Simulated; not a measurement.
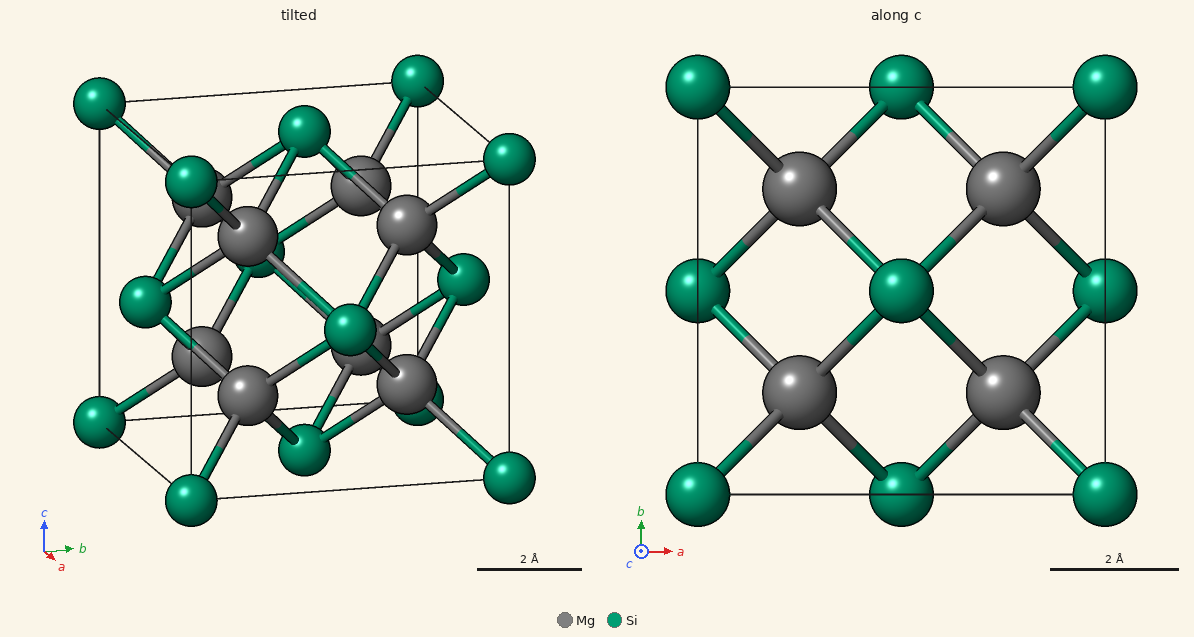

Ball-and-stick representation of a periodic structure, projected slightly off an axis and along the c axis. The frame is the drawn cell (a repeat of the simulation cell); atoms at its boundary are shown with their periodic copies.

Mg2Si, a = 6.370 Å, b = 6.370 Å, c = 6.325 Å, α = 90.00°, β = 90.00°, γ = 90.00°. Strictly the space group is I4/mmm (No. 139, within 0.01 Å). It is a distorted form of a face-centred cubic structure, space group Fm-3m (No. 225) within 0.25 Å: antifluorite. The model was built from a structure type filled with these elements by a generator (whether the compound takes this form wasn't checked). The cell was then strained or its atoms displaced on purpose. It was run through an electronic-structure code as a DFT input.

This one geometry was computed with an electronic-structure code (DFT, plane waves, PAW) at three levels of theory: r2SCAN, PBE and HSE06. It was relaxed with r2SCAN and then strained.

How does the band gap change with the level of theory?

Answer. PBE: a gap of 0.17 eV, indirect; r2SCAN: a gap of 0.41 eV, indirect; HSE06: a gap of 0.53 eV, indirect.

Collect the results in a table.

Answer.
| level | cutoff (eV) | k-mesh of the run's cell | gap (eV) | pressure (GPa) |
| --- | --- | --- | --- | --- |
| r2SCAN | 500 | 8×8×8 | 0.41 | -0.5 |
| PBE | 420 | 8×8×8 | 0.17 | 0.3 |
| HSE06 | 420 | 6×6×6 | 0.53 | -0.5 |

Gaps are taken on the k-mesh, the band path or extra points of each run.

Wall times with 3 atoms in the input: PBE single point, 3.5 s; r2SCAN single point, 9.2 s; HSE06 single point, 2 min. They ran on 2 threads of Arm Neoverse N1. Launch command: `dft run input.yaml --threads 2 --pin off --max-ram 2211MiB --backend cpu --events-out ev --progress --plain --runs-dir out`. The times give a sense of scale, and aren't a controlled comparison. The hosts were shared with other jobs. The program was a development build.
